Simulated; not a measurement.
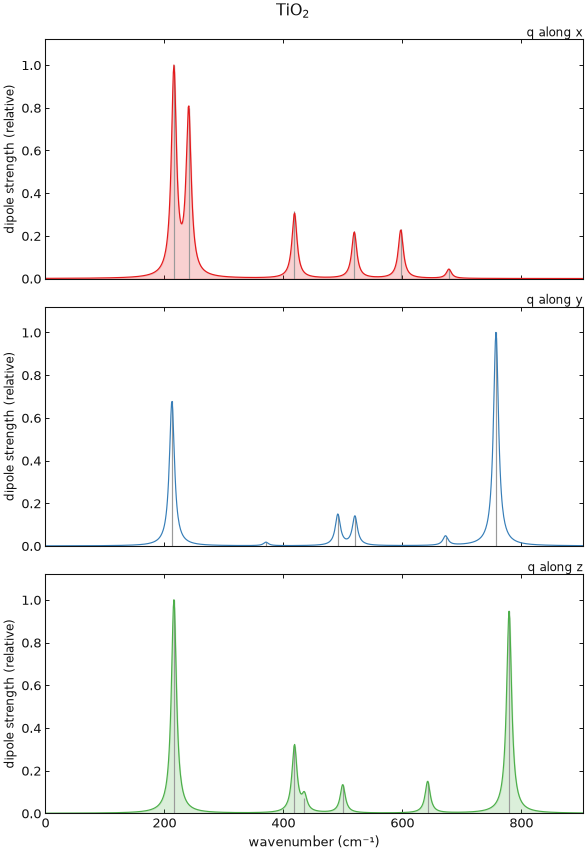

Plotted: polar optical modes, transverse and longitudinal, for each direction of approach to the zone centre for TiO₂, space group C2/m (No. 12) (cell built by us, not taken from a database). Lines are broadened by Lorentzians of 10 cm⁻¹ full width; each panel is scaled to its strongest line.

Starting cell:
```yaml
crystal:
  lattice:
    - [4.49734, -1.49413, -0.01279]
    - [4.49734, 1.49413, -0.01279]
    - [-0.89709, 0.00000, 5.08134]
  atoms:
    - { symbol: Ti, position: [0.27337, 0.27337, 0.26246] }
    - { symbol: Ti, position: [0.72663, 0.72663, 0.73754] }
    - { symbol: O, position: [0.64294, 0.64294, 0.38061] }
    - { symbol: O, position: [0.13900, 0.13900, 0.88441] }
    - { symbol: O, position: [0.35706, 0.35706, 0.61939] }
    - { symbol: O, position: [0.86100, 0.86100, 0.11559] }
```

Calculation: optical phonons of an insulator on the approach to the zone centre along x, y and z with the field of polar modes, imaginary frequencies are negative, field response on a mesh refined by the program; plane waves with PAW datasets. Level: PBE with D3(BJ), no spin polarisation.

- wave cutoff: 420 eV
- k mesh: 8×8×6
- occupations: fixed
- pressure: 0 GPa

Where do the polar lines stronger than 2 % of the strongest lie for each direction?

Answer. Along x the polar lines lie at 215.9, 240.7, 418.6, 519.1, 597.3, 678.2 cm⁻¹; along y the polar lines lie at 212.6, 491.5, 520.2, 672.5, 757.4 cm⁻¹; along z the polar lines lie at 215.9, 418.6, 435.3, 499.7, 642.5, 779.4 cm⁻¹.

Timing: the PBE+D3(BJ) phonon run behind this took 11 min of wall time on one thread of Arm Neoverse V2, with a peak memory of 1.8 GiB. Command: `dft run input.yaml --threads 1 --pin off --max-ram 2560MiB --backend cpu --events-out ev --progress --plain --runs-dir out`. The host was shared, and the program was a development build.
